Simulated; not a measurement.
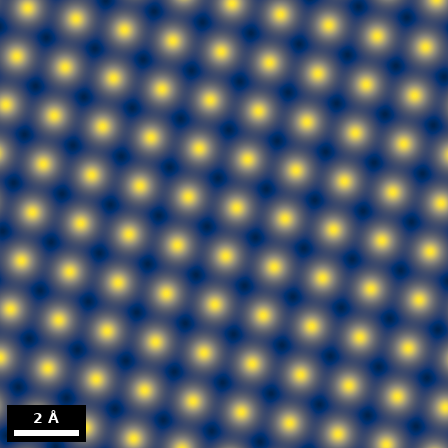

Projected-potential map of C (Fm-3m, No. 225) along [001]. Computed as the sum of neutral-atom potentials (tabulated electron scattering factors, B = 0.5 Å²) projected along the beam and smoothed by 0.25 Å; brighter is more positive. The display is stretched by a gamma of 0.6; percentages refer to the linear signal. Structure used: the geometry given to an electronic-structure calculation, possibly off equilibrium; the starting structure was generated, so it need not be a known form of this composition.

Question: Describe what the image shows.

Answer: The columns repeat on a square net with a repeat of 1.55 Å (plane group p4mm). All columns are alike (C). The shortest distance between visible columns is 1.55 Å in projection. Along the beam the structure repeats every 3.10 Å (by the cell; the image doesn't show it).

Question: What mean inner potential do neutral atoms give for this crystal?

Answer: About 16 V (the sum of the forward scattering factors over the cell volume; bonding usually lowers the true value).

The calculation behind this took 1.4 s (wall time) on 2 threads of Arm Neoverse V2. The host was shared with other jobs. The program was a development build.
